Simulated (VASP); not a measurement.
SnSe: geometry relaxation

System: SnSe (Pm-3m, 2 atoms in the cell).
Method: Kohn-Sham DFT of a periodic cell, PBE, VASP PAW PBE potentials, recommended, no spin polarisation (VASP 6.6.1).

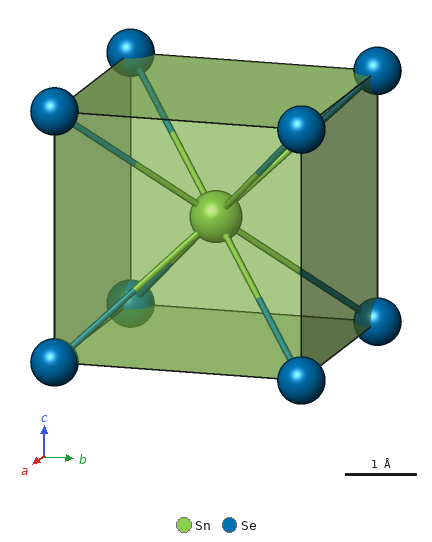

The structure as given in the input (polyhedral view of the cell of the calculation, seen slightly off an axis; polyhedra are completed across the faces of the cell).

## Summary

| quantity | value |
| --- | --- |
| outcome | converged |
| space group (tolerance 0.01 Å) | Pm-3m (221) |
| electrons treated | 20 |
| free energy | −7.7076 eV |
| Fermi energy | 6.349 eV |
| gap on the k-point mesh | none (metallic) |
| pressure | 1.20 GPa |
| final volume | 49.06 Å³ |
| largest force (length of the vector) | under 0.001 eV/Å |
| hardware | 1 thread of Intel Xeon (Granite Rapids), 64 GiB of memory available, shared host |
| wall time | 11 s |
| peak memory | 0.18 GiB |

## INCAR
```
SYSTEM = SnSe
  ALGO = Normal
  EDIFF = 1E-7
  EDIFFG = -0.01
  ENCUT = 600
  GGA = PE
  IBRION = 2
  ISIF = 2
  ISMEAR = 0
  LASPH = .True.
  LCHARG = .False.
  LREAL = .False.
  LWAVE = .False.
  NELM = 80
  NSW = 40
  PREC = Accurate
  SIGMA = 0.03
```

## KPOINTS
```
k-points
0
Gamma
  8 8 8
  0 0 0
```

## POSCAR
```
SnSe                                    
1.0
    3.6608349006      0.0000000000      0.0000000000
    0.0000000000      3.6608349006      0.0000000000
    0.0000000000      0.0000000000      3.6608349006
  Sn              Se            
     1     1
Direct
     0.5000000000000000    0.5000000000000000    0.5000000000000000
     0.0000000000000000    0.0000000000000000    0.0000000000000000
```

Launch command:
```bash
cat potpaw_PBE.64/Sn_d/POTCAR potpaw_PBE.64/Se/POTCAR > POTCAR
mpirun -np 1 vasp_std > vasp.out
```

## OSZICAR
```
N       E                     dE             d eps       ncg     rms          rms(c)
DAV:   1     0.127113092957E+03    0.12711E+03   -0.11355E+04   992   0.207E+03
DAV:   2     0.333935676995E+01   -0.12377E+03   -0.12161E+03  1076   0.422E+02
DAV:   3    -0.769213835495E+01   -0.11031E+02   -0.10570E+02  1232   0.982E+01
DAV:   4    -0.796557867014E+01   -0.27344E+00   -0.24514E+00  1082   0.166E+01
DAV:   5    -0.797201578538E+01   -0.64371E-02   -0.64370E-02  1410   0.275E+00    0.299E+00
DAV:   6    -0.771249475102E+01    0.25952E+00   -0.70191E-01  1388   0.589E+00    0.175E+00
DAV:   7    -0.770871689830E+01    0.37779E-02   -0.73748E-02  1168   0.150E+00    0.947E-01
DAV:   8    -0.770769170563E+01    0.10252E-02   -0.65840E-03  1130   0.894E-01    0.746E-02
DAV:   9    -0.770758180429E+01    0.10990E-03   -0.59779E-04  1308   0.229E-01    0.458E-02
DAV:  10    -0.770760886762E+01   -0.27063E-04   -0.10671E-04  1178   0.804E-02    0.115E-02
DAV:  11    -0.770760909430E+01   -0.22668E-06   -0.10321E-05  1354   0.338E-02    0.307E-03
DAV:  12    -0.770760935073E+01   -0.25643E-06   -0.79463E-07  1196   0.112E-02    0.119E-03
DAV:  13    -0.770760926986E+01    0.80867E-07   -0.17499E-08   556   0.164E-03
   1 F= -.77076093E+01 E0= -.77072285E+01  d E =-.770761E+01
```

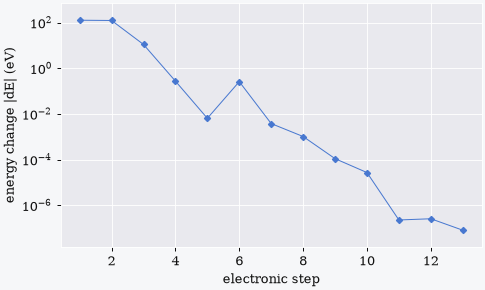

Convergence of the self-consistent field: energy change |dE| against the electronic step. It takes 13 electronic steps. The density is held fixed in the first few steps, and dE rises again when its update begins.

## Parts of OUTCAR
```
SYSTEM = SnSe
   EDIFF = 1E-7
   EDIFFG = -0.01
   ENCUT = 600
   GGA = PE
   IBRION = 2
   ISIF = 2
   ISMEAR = 0
   LASPH = .True.
   LREAL = .False.
   NELM = 80
   NSW = 40
   PREC = Accurate

 ion  position               nearest neighbor table
   1  0.500  0.500  0.500-   2 3.17   2 3.17   2 3.17   2 3.17   2 3.17   2 3.17   2 3.17   2 3.17

   2  0.000  0.000  0.000-   1 3.17   1 3.17   1 3.17   1 3.17   1 3.17   1 3.17   1 3.17   1 3.17

  LATTYP: Found a simple cubic cell.
 ALAT       =     3.6608349006

  Lattice vectors:

 A1 = (   3.6608349006,   0.0000000000,   0.0000000000)
 A2 = (   0.0000000000,   3.6608349006,   0.0000000000)
 A3 = (   0.0000000000,   0.0000000000,   3.6608349006)

Analysis of symmetry for initial positions (statically):
=====================================================================
 Subroutine PRICEL returns:
 Original cell was already a primitive cell.

 Routine SETGRP: Setting up the symmetry group for a
 simple cubic supercell.

 Subroutine GETGRP returns: Found 48 space group operations
 (whereof 48 operations were pure point group operations)
 out of a pool of 48 trial point group operations.

The static configuration has the point symmetry O_h .

Analysis of symmetry for dynamics (positions and initial velocities):
=====================================================================
 Subroutine PRICEL returns:
 Original cell was already a primitive cell.

 Routine SETGRP: Setting up the symmetry group for a
 simple cubic supercell.

 Subroutine GETGRP returns: Found 48 space group operations
 (whereof 48 operations were pure point group operations)
 out of a pool of 48 trial point group operations.

The dynamic configuration has the point symmetry O_h .

 Subroutine INISYM returns: Found 48 space group operations
 (whereof 48 operations are pure point group operations),
 and found     1 'primitive' translations

----------------------------------------------------------------------------------------

                                     Primitive cell

  volume of cell :      49.0615

  direct lattice vectors                    reciprocal lattice vectors
     3.660834901  0.000000000  0.000000000     0.273161731  0.000000000  0.000000000
     0.000000000  3.660834901  0.000000000     0.000000000  0.273161731  0.000000000
     0.000000000  0.000000000  3.660834901     0.000000000  0.000000000  0.273161731

  length of vectors
     3.660834901  3.660834901  3.660834901     0.273161731  0.273161731  0.273161731

  position of ions in fractional coordinates (direct lattice)
     0.500000000  0.500000000  0.500000000
     0.000000000  0.000000000  0.000000000

  ion indices of the primitive-cell ions
   primitive index   ion index
                 1           1
                 2           2

----------------------------------------------------------------------------------------

 KPOINTS: k-points

Automatic generation of k-mesh.
 Grid dimensions read from file:
 generate k-points for:    8    8    8

 Generating k-lattice:

  Cartesian coordinates                     Fractional coordinates (reciprocal lattice)
     0.034145216  0.000000000  0.000000000     0.125000000  0.000000000  0.000000000
     0.000000000  0.034145216  0.000000000     0.000000000  0.125000000  0.000000000
     0.000000000  0.000000000  0.034145216     0.000000000  0.000000000  0.125000000

  Length of vectors
     0.034145216  0.034145216  0.034145216

  Shift w.r.t. Gamma in fractional coordinates (k-lattice)
     0.000000000  0.000000000  0.000000000

 Subroutine IBZKPT returns following result:
 ===========================================

 Found     35 irreducible k-points:

 Following reciprocal coordinates:
            Coordinates               Weight
  0.000000  0.000000  0.000000      1.000000
  0.125000  0.000000  0.000000      6.000000
  0.250000  0.000000  0.000000      6.000000
  0.375000  0.000000  0.000000      6.000000
  0.500000  0.000000  0.000000      3.000000
  0.125000  0.125000  0.000000     12.000000
  0.250000  0.125000  0.000000     24.000000
  0.375000  0.125000  0.000000     24.000000
  0.500000  0.125000  0.000000     12.000000
  0.250000  0.250000  0.000000     12.000000
  0.375000  0.250000  0.000000     24.000000
  0.500000  0.250000  0.000000     12.000000
  0.375000  0.375000  0.000000     12.000000
  0.500000  0.375000  0.000000     12.000000
  0.500000  0.500000  0.000000      3.000000
  0.125000  0.125000  0.125000      8.000000
  0.250000  0.125000  0.125000     24.000000
  0.375000  0.125000  0.125000     24.000000
  0.500000  0.125000  0.125000     12.000000
  0.250000  0.250000  0.125000     24.000000
  0.375000  0.250000  0.125000     48.000000
  0.500000  0.250000  0.125000     24.000000
  0.375000  0.375000  0.125000     24.000000
  0.500000  0.375000  0.125000     24.000000
 [... further k-points ...]
   k-points           NKPTS =     35   k-points in BZ     NKDIM =     35   number of bands    NBANDS=     14
   number of dos      NEDOS =    301   number of ions     NIONS =      2
   total plane-waves  NPLWV =  27000
   dimension x,y,z NGX =    30 NGY =   30 NGZ =   30
   dimension x,y,z NGXF=    60 NGYF=   60 NGZF=   60
   ions per type =               1   1
   NGX,Y,Z   is equivalent  to a cutoff of  13.62, 13.62, 13.62 a.u.
   NGXF,Y,Z  is equivalent  to a cutoff of  27.25, 27.25, 27.25 a.u.
 SYSTEM =  SnSe
   PREC   = accura    normal or accurate (medium, high low for compatibility)
   ISTART =      0    job   : 0-new  1-cont  2-samecut
   ICHARG =      2    charge: 1-file 2-atom 10-const
   ISPIN  =      1    spin polarized calculation?
   LNONCOLLINEAR =      F non collinear calculations
   LSORBIT =      F    spin-orbit coupling
   LASPH  =      T    aspherical Exc in radial PAW
   ENCUT  =  600.0 eV  44.10 Ry    6.64 a.u.   7.31  7.31  7.31*2*pi/ulx,y,z
   NELM   =     80;   NELMIN=  2; NELMDL= -5     # of ELM steps
   EDIFF  = 0.1E-06   stopping-criterion for ELM
   LREAL  =      F    real-space projection
   EDIFFG = -.1E-01   stopping-criterion for IOM
   NSW    =     40    number of steps for IOM
   IBRION =      2    ionic relax: 0-MD 1-quasi-New 2-CG
   NFREE  =      1    steps in history (QN), initial steepest desc. (CG)
   ISIF   =      2    stress and relaxation
   ISYM   =      2    0-nonsym 1-usesym 2-fastsym
   POTIM  = 0.5000    time-step for ionic-motion
   TEBEG  =    0.0;   TEEND  =   0.0 temperature during run
   PSTRESS=    0.0 pullay stress
   NELECT =      20.0000    total number of electrons
   NUPDOWN=      -1.0000    fix difference up-down
   EMIN   =  10.00;   EMAX   =-10.00  energy-range for DOS
   EFERMI =   0.00;   METHOD = LEGACY
   ISMEAR =     0;   SIGMA  =   0.03  broadening in eV -4-tet -1-fermi 0-gaus
   EFERMI_NEDOS =   21; number of points for ismear=-14 and -15
   IALGO  =     38    algorithm
   IMIX   =      4    mixing-type and parameters
     AMIX     =   0.40;   BMIX     =  1.00
     AMIX_MAG =   1.60;   BMIX_MAG =  1.00
  volume/ion in A,a.u.               =      24.53       165.54
  Fermi-wavevector in a.u.,A,eV,Ry     =   1.213868  2.293877 20.047841  1.473475
  Thomas-Fermi vector in A             =   2.349306
   LORBIT       =      0    0 simple, 1 ext, 2 COOP (PROOUT), +10 PAW based schemes
   GGA     = PE    functional components
   LHFCALC =     F    Hartree Fock is set to
   AEXX    =    0.0000 exact exchange contribution
   IVDW    =     0    specifies the selected vdW correction
   LEPSILON=     F    determine dielectric tensor
   LRPA    =     F    only Hartree local field effects (RPA)
 conjugate gradient relaxation of ions
 non-spin polarized calculation
 Gauss-broadening in eV      SIGMA  =   0.03
  energy-cutoff  :      600.00
  volume of cell :       49.06
 maximum number of plane-waves:      1666
 NGX is ok and might be reduce to    30
   NGX = 15   NGY = 15   NGZ = 15

 number of electron      19.9999996 magnetization

 Free energy of the ion-electron system (eV)
  ---------------------------------------------------
  ext. energy  EPLUGINS =         0.00000000
  ---------------------------------------------------
  free energy    TOTEN  =        -7.70760927 eV

  energy without entropy =       -7.70684765  energy(sigma->0) =       -7.70722846

 E-fermi :   6.3486     XC(G=0): -10.2453     alpha+bet :-11.7432

 val. band max:        6.3417420878   @ k =   0.3750   0.1250   0.0000
 cond. band min:       6.4730140082   @ k =   0.3750   0.3750   0.3750
 fundamental gap:      0.1312719204
 Fermi energy:         6.3485955455

 k-point     1 :       0.0000    0.0000    0.0000
  band No.  band energies     occupation
      1     -15.2213      2.00000
      2     -15.2213      2.00000
      3     -15.1433      2.00000
      4     -15.1433      2.00000
      5     -15.1433      2.00000
      6      -7.3780      2.00000
      7       0.6693      2.00000
      8       4.4944      2.00000
      9       4.4944      2.00000
     10       4.4944      2.00000
     11      10.7575      0.00000
     12      10.7575      0.00000
     13      12.5220      0.00000
     14      12.5220      0.00000

 k-point     2 :       0.1250    0.0000    0.0000
  band No.  band energies     occupation
      1     -15.2209      2.00000
      2     -15.2123      2.00000
      3     -15.1463      2.00000
      4     -15.1463      2.00000
      5     -15.1430      2.00000
      6      -7.2625      2.00000
      7       0.2738      2.00000
      8       4.5095      2.00000
      9       4.6330      2.00000
     10       4.6330      2.00000
     11      10.8878      0.00000
     12      10.9091      0.00000
     13      12.0858      0.00000
     14      12.0858      0.00000

 k-point     3 :       0.2500    0.0000    0.0000
  band No.  band energies     occupation
      1     -15.2198      2.00000
      2     -15.1904      2.00000
      3     -15.1535      2.00000
      4     -15.1535      2.00000
      5     -15.1424      2.00000
      6      -6.9464      2.00000
      7      -0.6700      2.00000
      8       4.7877      2.00000
      9       5.0180      2.00000
     10       5.0180      2.00000
     11       9.6013      0.00000
     12      11.0508      0.00000
     13      11.0508      0.00000
     14      11.3613      0.00000

 k-point     4 :       0.3750    0.0000    0.0000
  band No.  band energies     occupation
      1     -15.2188      2.00000
      2     -15.1685      2.00000
      3     -15.1607      2.00000
      4     -15.1607      2.00000
      5     -15.1417      2.00000
      6      -6.5513      2.00000
      7      -1.6194      2.00000
      8       5.4672      2.00000
      9       5.5190      2.00000
     10       5.5190      2.00000
     11       8.0047      0.00000
     12       9.9869      0.00000
     13       9.9869      0.00000
     14      12.0907      0.00000

 k-point     5 :       0.5000    0.0000    0.0000
  band No.  band energies     occupation
      1     -15.2183      2.00000
      2     -15.1637      2.00000
      3     -15.1637      2.00000
      4     -15.1594      2.00000
      5     -15.1415      2.00000
      6      -6.3496      2.00000
      7      -2.0317      2.00000
      8       5.7906      2.00000
      9       5.7906      2.00000
     10       6.3016      1.97311
     11       6.8425      0.00000
     12       9.5033      0.00000
     13       9.5033      0.00000
     14      12.7548      0.00000

 [... the levels of 18 k-points are left out ...]

 k-point    24 :       0.5000    0.3750    0.1250
  band No.  band energies     occupation
      1     -15.1904      2.00000
      2     -15.1808      2.00000
      3     -15.1647      2.00000
      4     -15.1612      2.00000
      5     -15.1305      2.00000
      6      -5.7068      2.00000
      7      -0.3403      2.00000
      8       1.8840      2.00000
      9       2.5852      2.00000
     10       5.4896      2.00000
     11       8.7084      0.00000
     12       9.5114      0.00000
     13      10.7166      0.00000
     14      13.9320      0.00000

 [... further k-points ...]

------------------------ aborting loop because EDIFF is reached ----------------------------------------

  FORCE on cell =-STRESS in cart. coord.  units (eV):
  Direction    XX          YY          ZZ          XY          YZ          ZX
  --------------------------------------------------------------------------------------
  -------------------------------------------------------------------------------------
  Total        0.3685914      0.3685914      0.3685914      0.0000000      0.0000000     -0.0000000
  in kB       12.0369205     12.0369205     12.0369205      0.0000000      0.0000000     -0.0000000
  external PRESSURE =      12.0369205 kB  Pullay stress =       0.0000000 kB

 VOLUME and BASIS-vectors are now :
 -----------------------------------------------------------------------------
  energy-cutoff  :      600.00
  volume of cell :       49.06
      direct lattice vectors                 reciprocal lattice vectors
     3.660834901  0.000000000  0.000000000     0.273161731  0.000000000  0.000000000
     0.000000000  3.660834901  0.000000000     0.000000000  0.273161731  0.000000000
     0.000000000  0.000000000  3.660834901     0.000000000  0.000000000  0.273161731

 POSITION                                       TOTAL-FORCE (eV/Angst)
 -----------------------------------------------------------------------------------
      1.83042      1.83042      1.83042         0.000000      0.000000      0.000000
      0.00000      0.00000      0.00000         0.000000      0.000000      0.000000
 -----------------------------------------------------------------------------------
    total drift:                                0.000000      0.000000      0.000000

  FREE ENERGIE OF THE ION-ELECTRON SYSTEM (eV)
  ---------------------------------------------------
  free  energy   TOTEN  =        -7.7076092699 eV

  energy  without entropy=       -7.7068476543  energy(sigma->0) =       -7.70722846

 reached required accuracy - stopping structural energy minimisation
```

## CONTCAR
```
SnSe
   1.00000000000000
     3.6608349005999998    0.0000000000000000    0.0000000000000000
     0.0000000000000000    3.6608349005999998    0.0000000000000000
     0.0000000000000000    0.0000000000000000    3.6608349005999998
  Sn              Se
     1     1
Direct
     0.5000000000000000    0.5000000000000000    0.5000000000000000
     0.0000000000000000    0.0000000000000000    0.0000000000000000

  0.00000000E+00  0.00000000E+00  0.00000000E+00
  0.00000000E+00  0.00000000E+00  0.00000000E+00
```
